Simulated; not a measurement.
## Two runs on MgO

System: MgO (Cmm2, 6 atoms in the cell).
Method of run 1: DFT PBE, scalar-relativistic, plane waves, PAW, no spin polarisation.

The structure was made by a generator, so it may or may not be a known phase. Text and figures count atoms from 1; the logs count them from 0 in places.

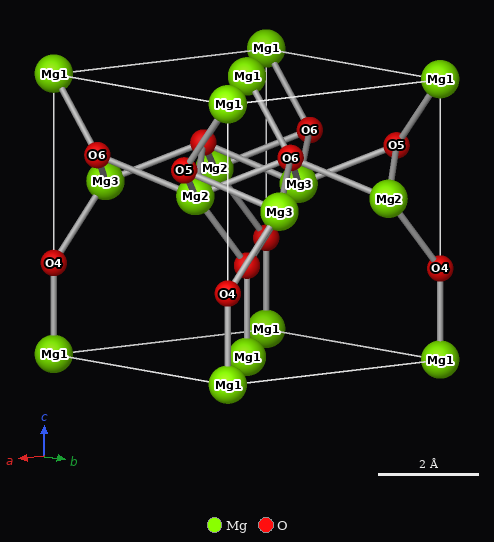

Fig. 1: The input geometry (ball-and-stick view of the cell 2 times as large as that of the calculation, set on its symmetry axes, seen at an oblique angle; atoms are numbered from 1 in the order of the input). Near neighbours in the crystal (not all of them lie inside the picture): Mg has 3 O at 1.85 to 2.04 Å; Mg has 5 O at 2.04 to 2.13 Å; O has 3 Mg at 1.85 to 2.04 Å; O has 5 Mg at 2.04 to 2.13 Å.

**Input, run 1**
```yaml
crystal:
  lattice:
    - [2.7557483666, -2.7573628637, 0.0]
    - [2.7557483666, 2.7573628637, 0.0]
    - [0.0, 0.0, 5.6884057846]
  atoms:
    - { symbol: Mg, position: [0.0, 0.0, 0.9980656267] }
    - { symbol: Mg, position: [0.2432110659, 0.2432110659, 0.4029057205] }
    - { symbol: Mg, position: [0.7567889341, 0.7567889341, 0.4029057205] }
    - { symbol: O, position: [0.0, 0.0, 0.6732396996] }
    - { symbol: O, position: [0.7494440501, 0.2505559499, 0.2614416163] }
    - { symbol: O, position: [0.2505559499, 0.7494440501, 0.2614416163] }
basis:
  ecutwfc: 420
kpoints:
  mp_grid: { grid: [8, 8, 6] }
hamiltonian:
  xc: pbe
scf:
  occupations: { method: gaussian, width: 0.02 }
output:
  forces: true
  stress: true
  eigenvalues: true
  write_density: true
  write_potential: true
  elf: true
  volumetric_format: npy
relax:
  adjacent_minimum: "off"
  f_tol: 0.01
  max_steps: 80
  cell: { stress_tol: 0.05 }
```

Command:
```bash
dft run input.yaml --threads 1 --pin off --max-ram 2560MiB --backend cpu --events-out ev --progress --plain --runs-dir out
```

Hardware: 1 thread of Arm Neoverse V1, 24 GiB of memory available, shared host.

**Output, shortened to warnings, some set-up lines, iterations and results (run 1)**
```
Basis set: ecut = 420 eV, 1707 PW (Γ), exchange–correlation on 54×54×80 points (8 copies of the dense FFT grid, shifted against one another)
Symmetry: 4 space group operations
k-points: 84 of 384 (time reversal used)
Initial density: superposition of atomic densities (neutral atoms: chi_scale 0, normalization atom), corrected by the library's trained network
[...]
SCF iter   1: F=—  HF=-7478.538688 eV  |F-HF|=—  |Δ(HF+E_count)|=         —  Δρ=1.82e-3  dr2=2.39e-3  ethr=1.77e-3  ⟨swp⟩=6.6  Hψ=11559  notcnv=0
SCF iter   2: F=—  HF=-7478.539134 eV  |F-HF|=—  |Δ(HF+E_count)|=   4.47e-4  Δρ=1.00e-3  dr2=6.25e-4  ethr=4.99e-6  ⟨swp⟩=2.2  Hψ=4985  notcnv=0  defer=135
SCF iter   3: F=—  HF=-7478.539625 eV  |F-HF|=—  |Δ(HF+E_count)|=   4.91e-4  Δρ=4.71e-4  dr2=2.01e-4  ethr=1.30e-6  ⟨swp⟩=2.0  Hψ=3594  notcnv=0  defer=135
SCF iter   4: F=—  HF=-7478.539735 eV  |F-HF|=—  |Δ(HF+E_count)|=   1.10e-4  Δρ=1.49e-4  dr2=1.68e-5  ethr=4.19e-7  ⟨swp⟩=2.0  Hψ=3532  notcnv=0  defer=135
SCF iter   5: F=—  HF=-7478.539769 eV  |F-HF|=—  |Δ(HF+E_count)|=   3.41e-5  Δρ=6.33e-5  dr2=3.46e-6  ethr=3.49e-8  ⟨swp⟩=2.1  Hψ=3405  notcnv=0  defer=135
[... 21 lines ...]
SCF iter   4: F=—  HF=-7478.539805 eV  |F-HF|=—  |Δ(HF+E_count)|=   4.78e-7  Δρ=4.50e-7  dr2=2.28e-10  ethr=3.15e-12  ⟨swp⟩=2.0  Hψ=3528  notcnv=0
SCF iter   5: F=—  HF=-7478.539805 eV  |F-HF|=—  |Δ(HF+E_count)|=  3.95e-10  Δρ=2.31e-7  dr2=6.21e-11  ethr=1.00e-12  ⟨swp⟩=6.2  Hψ=11741  notcnv=0
SCF iter   6: F=-7478.539805 eV  HF=-7478.539805 eV  |F-HF|=1.82e-12  |Δ(HF+E_count)|=  5.61e-10  Δρ=2.01e-7  dr2=3.09e-11  ethr=1.00e-12  ⟨swp⟩=6.0  Hψ=11502  notcnv=0
SCF 4 converged in 6 iterations: F = -7478.539805 eV  dr2 = 3.09e-11
relax step   4: F+E_penalty+E_count = -7478.53980492 eV  Δ(F+E_penalty+E_count) = -2.026e-4 eV  max|allowed force component| = 3.287e-3 eV/Å  Δτ_max = 0.0000 Å  P = +0.019 …
basis re-selected at this cell: Δ(F+E_penalty+E_count) = -2.026e-4 eV, ΔP = +0.005 GPa vs the last step (what re-selecting the basis moved, of the pressure what is left beyond the Pulay correction that the steps carried, after the strain that the cell walked since its last selection, with what the …
SCF converged after 6 iterations
Free energy (F): -7478.539805 eV
Harris-Foulkes:  -7478.539805 eV  (|F-HF|=1.82e-12)
Internal energy: -7478.539805 eV  (E = F + TS)
E sigma→0 (E₀):  -7478.539805 eV
Fermi energy:    4.892019 eV
--- Per-component energies (eV) ---
  E_band       = -1100.989919
  E_kinetic    = 758.946429
  E_local      = -6896.076296  (includes V_loc(G=0)·N_el)
  E_nonlocal   = 429.125045
  E_hartree    = 2597.317308
  E_xc         = -312.211227
  E_vxc        = -399.710971  (∫ρ·V_xc dr)
  E_paw        = -1349.916209  (= ΣΔE_a)
  E_vpaw       = -187.916140  (= ΣTr[D̂ρ^β])
  E_aug_tail   = 0.007366  (compensation charges beyond the density's cutoff)
  E_ewald      = -2705.732222
  E_smearing   = -0.000000  (= −TS)
  E_closure    = 0.000000  (closes the sum)
  Σ components = -7478.539805   (vs F -7478.539805, Δ=0.00e0)
--- Forces (eV/Å), atoms counted from 1 ---
  atom   1  Mg     0.00000000     0.00000000    -0.00264732
  atom   2  Mg    -0.00046695     0.00000000     0.00328695
  atom   3  Mg     0.00046695     0.00000000     0.00328695
  atom   4  O      0.00000000     0.00000000    -0.00066012
  atom   5  O      0.00000000     0.00064882    -0.00163450
  atom   6  O      0.00000000    -0.00064882    -0.00163450
  max |Σ_I F_I| component: 2.54e-6 eV/Å
--- Stress (GPa, compression-positive) ---
        0.020327       0.000000       0.000000
        0.000000       0.015412       0.000000
        0.000000       0.000000       0.019970
  P = ⅓ Tr σ = 0.0186 GPa (0.186 kbar)
--- Relaxed structure (3 steps of the walk, 3 accepted, 1 SCFs on fresh bases) ---
  F+E_penalty+E_count = -7478.53980492 eV   max|allowed force component| = 3.287e-3 eV/Å   (the final SCF, on the basis selected at the relaxed cell)
  cell:  # Å, volume = 86.5370 Å³
    - [2.7575829852213296, -2.7587914253888135, 0.0]
    - [2.7575829852213296, 2.7587914253888135, 0.0]
    - [0.0, 0.0, 5.6875358346925005]
  atoms:
    - { symbol: Mg, position: [1.2807061739266559e-23, 1.2807061739266559e-23, 0.998067010396965] }
[...]
```

For run 2 the input was changed thus:
```diff
+  xc_grid: 3
+  dispersion: d3bjatm
-  write_density: true
-  write_potential: true
-  elf: true
-  volumetric_format: npy
```

Predict how the results change.

The total energies belong to different models, so their difference says nothing on which is more stable or more accurate. The gap on the mesh goes from 1.35 to 1.39 eV. The volume per atom goes from 14.42 to 14.10 Å³. The SCF takes 41 iterations over all geometry steps against 23. On the same kind of shared host run 2 took about 1.6 times as long.

**Output, shortened to warnings, some set-up lines, iterations and results (run 2)**
```
Basis set: ecut = 420 eV, 1707 PW (Γ), exchange–correlation on 81×81×120 points (27 copies of the dense FFT grid, shifted against one another)
Symmetry: 4 space group operations
k-points: 84 of 384 (time reversal used)
Initial density: superposition of atomic densities (neutral atoms: chi_scale 0, normalization atom), corrected by the library's trained network
[...]
SCF iter   1: F=—  HF=-7479.597652 eV  |F-HF|=—  |Δ(HF+E_count)|=         —  Δρ=1.82e-3  dr2=2.40e-3  ethr=1.77e-3  ⟨swp⟩=6.6  Hψ=11559  notcnv=0
SCF iter   2: F=—  HF=-7479.598097 eV  |F-HF|=—  |Δ(HF+E_count)|=   4.45e-4  Δρ=1.00e-3  dr2=6.26e-4  ethr=5.00e-6  ⟨swp⟩=2.2  Hψ=4985  notcnv=0  defer=135
SCF iter   3: F=—  HF=-7479.598588 eV  |F-HF|=—  |Δ(HF+E_count)|=   4.92e-4  Δρ=4.71e-4  dr2=2.02e-4  ethr=1.30e-6  ⟨swp⟩=2.0  Hψ=3594  notcnv=0  defer=135
SCF iter   4: F=—  HF=-7479.598698 eV  |F-HF|=—  |Δ(HF+E_count)|=   1.10e-4  Δρ=1.49e-4  dr2=1.68e-5  ethr=4.20e-7  ⟨swp⟩=2.0  Hψ=3532  notcnv=0  defer=135
SCF iter   5: F=—  HF=-7479.598710 eV  |F-HF|=—  |Δ(HF+E_count)|=   1.17e-5  Δρ=6.33e-5  dr2=3.45e-6  ethr=3.49e-8  ⟨swp⟩=2.0  Hψ=3201  notcnv=0  defer=135
[... 45 lines ...]
SCF iter   3: F=—  HF=-7479.609503 eV  |F-HF|=—  |Δ(HF+E_count)|=   3.61e-9  Δρ=1.84e-6  dr2=7.67e-10  ethr=7.26e-12  ⟨swp⟩=2.0  Hψ=3330  notcnv=0
SCF iter   4: F=—  HF=-7479.609503 eV  |F-HF|=—  |Δ(HF+E_count)|=   2.10e-9  Δρ=6.96e-7  dr2=2.14e-10  ethr=1.60e-12  ⟨swp⟩=2.0  Hψ=3360  notcnv=0
SCF iter   5: F=-7479.609503 eV  HF=-7479.609503 eV  |F-HF|=1.22e-10  |Δ(HF+E_count)|=  3.77e-10  Δρ=1.55e-7  dr2=4.71e-11  ethr=1.00e-12  ⟨swp⟩=4.7  Hψ=8117  notcnv=0
SCF 7 converged in 5 iterations: F = -7479.609503 eV  dr2 = 4.71e-11
relax step   7: F+E_penalty+E_count = -7479.60950348 eV  Δ(F+E_penalty+E_count) = +2.023e-4 eV  max|allowed force component| = 1.845e-3 eV/Å  Δτ_max = 0.0000 Å  P = -0.002 …
basis re-selected at this cell: Δ(F+E_penalty+E_count) = +2.023e-4 eV, ΔP = -0.002 GPa vs the last step (what re-selecting the basis moved, of the pressure what is left beyond the Pulay correction that the steps carried, after the strain that the cell walked since its last selection, with what the …
SCF converged after 5 iterations
Free energy (F): -7479.609503 eV
Harris-Foulkes:  -7479.609503 eV  (|F-HF|=1.22e-10)
Internal energy: -7479.609503 eV  (E = F + TS)
E sigma→0 (E₀):  -7479.609503 eV
Fermi energy:    5.103507 eV
--- Per-component energies (eV) ---
  E_band       = -1090.760649
  E_kinetic    = 760.484182
  E_local      = -6859.575402  (includes V_loc(G=0)·N_el)
  E_nonlocal   = 429.239799
  E_hartree    = 2583.485027
  E_xc         = -312.715388
  E_vxc        = -400.397500  (∫ρ·V_xc dr)
  E_paw        = -1349.804889  (= ΣΔE_a)
  E_vpaw       = -187.488886  (= ΣTr[D̂ρ^β])
  E_aug_tail   = 0.007419  (compensation charges beyond the density's cutoff)
  E_ewald      = -2729.648606
  E_disp       = -1.081644  (pairwise vdW)
  E_smearing   = -0.000000  (= −TS)
  E_closure    = -0.000000  (closes the sum)
  Σ components = -7479.609503   (vs F -7479.609503, Δ=0.00e0)
--- Forces (eV/Å), atoms counted from 1 ---
  atom   1  Mg     0.00000000     0.00000000    -0.00020505
  atom   2  Mg     0.00184488     0.00000000     0.00030323
  atom   3  Mg    -0.00184488     0.00000000     0.00030323
  atom   4  O      0.00000000     0.00000000    -0.00162418
  atom   5  O      0.00000000     0.00008993     0.00060935
  atom   6  O      0.00000000    -0.00008993     0.00060935
  max |Σ_I F_I| component: 4.08e-6 eV/Å
--- Stress (GPa, compression-positive) ---
        0.003218       0.000000       0.000000
        0.000000      -0.002099       0.000000
        0.000000       0.000000      -0.006481
  P = ⅓ Tr σ = -0.0018 GPa (-0.018 kbar)
--- Relaxed structure (5 steps of the walk, 5 accepted, 2 SCFs on fresh bases) ---
  F+E_penalty+E_count = -7479.60950348 eV   max|allowed force component| = 1.845e-3 eV/Å   (the final SCF, on the basis selected at the relaxed cell)
  cell:  # Å, volume = 84.5724 Å³
    - [2.734076016232259, -2.736377554302216, 0.0]
    - [2.734076016232259, 2.736377554302216, 0.0]
    - [0.0, 0.0, 5.652126839630692]
  atoms:
[...]
```

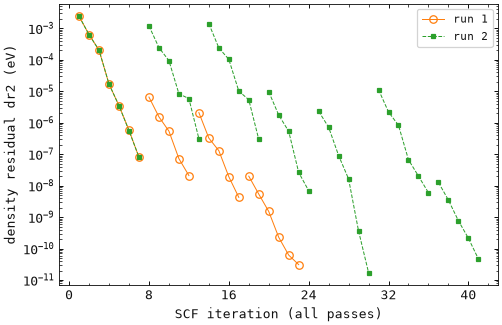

Fig. 2: Convergence of the two runs: density residual dr2 against the SCF iteration. A break in a curve parts two SCF passes. Run 1 takes 23 iterations in all, and run 2 takes 41.

**The two runs side by side**

```csv
quantity,run 1,run 2
outcome,converged,converged
free energy per atom (eV),−1246.4233,−1246.6016
gap on the mesh (eV),1.35,1.39
pressure (GPa),0.02,0.00
volume per atom (Å³),14.42,14.10
largest force (eV/Å),0.003,0.002
SCF iterations,23,41
irreducible k-points,84,84
wall time (shared host),95 s,2.6 min
```
